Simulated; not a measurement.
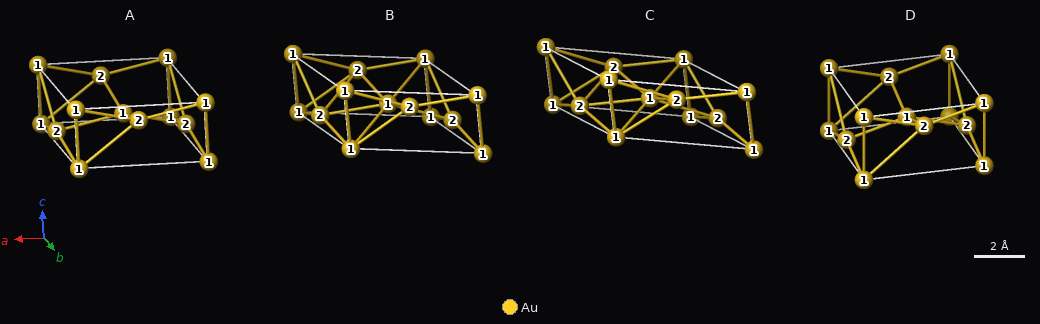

4 geometries from one relaxation of a crystal of Au (a generated structure, set up in I4_1/amd), in shuffled order. The picture is a ball-and-stick view of the conventional cell (2 times the calculation's cell), seen from a free direction. Lengths and directions refer to the drawn axes.

Phase: beta-Sn type.

Theory: DFT, revPBE, plane waves (420 eV) with PAW, scalar-relativistic. Settings: plane-wave cutoff 420 eV; k-point mesh 13 × 13 × 9; occupations fermi dirac; smearing width 0.1 eV; no spin polarisation; cell and atoms relaxed; force threshold 0.01 eV/Å; at most 60 steps.

Put them in the order of the run, from the start to the converged end.

Answer. D, A, B, C. They are steps 0, 5, 9, 25, at +240 meV per atom, +79.4 meV per atom, +56.9 meV per atom relative to the last. The largest moves relative to the cell, 0.070 Å, are those of Au1 and Au2. Au2 goes along [1 −1 0]. The drawn cell changes as follows: a = b 5.072 → 5.655 Å (+11.5 %), c 2.769 → 2.844 Å (+2.7 %), α 90.0° → 75.4°, β 90.0° → 75.4°, γ 90.0° → 110.2°; the volume changes by +7.7 %. Some distances before and after: Au1–Au1 3.844 → 2.908 Å, Au1–Au2 2.629 → 2.980 Å, Au1–Au2 (another image) 3.278 → 2.980 Å, Au1–Au2 (another image) 2.629 → 2.856 Å. The space group (tolerance 0.01 Å) goes from I4_1/amd (No. 141) to Cmcm (No. 63). The energy falls by 240 meV per atom in 20 accepted moves (25 points after the start). The largest force component goes from 0.0002 to under 0.0001 eV/Å. Pressure: 19.03 GPa at the start and −0.01 GPa at the end. The line search rejected the trial steps at points 10, 14, 21 of the run, counted from 0. At 2 points the geometry stayed and the basis and grid were re-selected for the new cell (energy shift of 30.7 meV per atom at most each time). Cost: 3 min on 2 threads of Arm Neoverse V2, on a shared host, peak memory 0.65 GiB.
